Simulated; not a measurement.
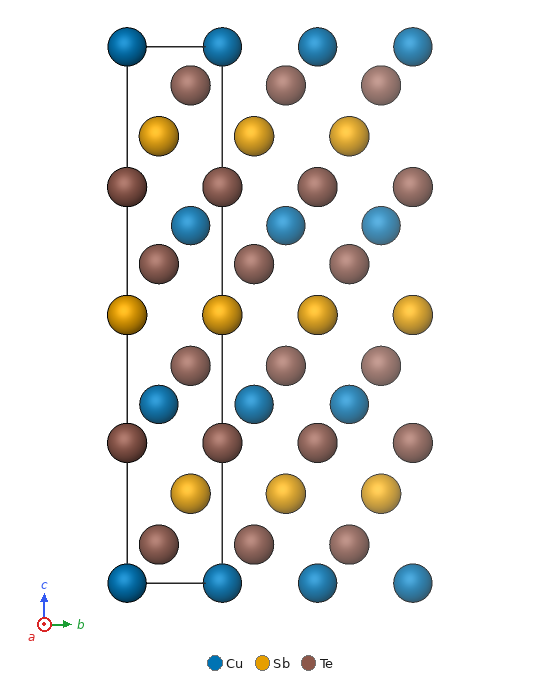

Projection along an edge of the hexagonal mesh, stacking direction c upwards. Every atom sits on one of the three columns of the mesh; call them A, B, C in the order in which they first turn up. The sequence starts with the first layer at or above the cell's origin.

CuSbTe2: the input geometry of an electronic-structure calculation (not necessarily at equilibrium); the starting structure was generated, so it need not be a known form of this composition.

Read off the stacking sequence over one period.

Answer. Cu(A) – Te(B) – Sb(C) – Te(A) – Cu(B) – Te(C) – Sb(A) – Te(B) – Cu(C) – Te(A) – Sb(B) – Te(C) (twelve layers in 20.36 Å).

How are the Te layers alone stacked?

Answer. Te layers alone: BACBAC, the cubic close-packed type.

Which positions between or in the Te layers do the other atoms fill?

Answer. Sb: three octahedral sites; Cu: three octahedral sites (per hexagonal cell).

Heights of the layers:

```csv
layer,atoms (column),height (Å),to next (Å)
1,Cu(A),0.00,1.46
2,Te(B),1.46,1.93
3,Sb(C),3.39,1.93
4,Te(A),5.32,1.46
5,Cu(B),6.79,1.46
6,Te(C),8.25,1.93
7,Sb(A),10.18,1.93
8,Te(B),12.11,1.46
9,Cu(C),13.57,1.46
10,Te(A),15.04,1.93
11,Sb(B),16.97,1.93
12,Te(C),18.90,1.46
```

The PBEsol single point behind this (4 atoms in its input) took 6.4 s (wall time) on 4 threads (processor not recorded). The command was `dft run input.yaml --threads 4 --pin off --max-ram 3686MiB --backend cpu --events-out ev --progress --plain --runs-dir out`. The program was a development build.
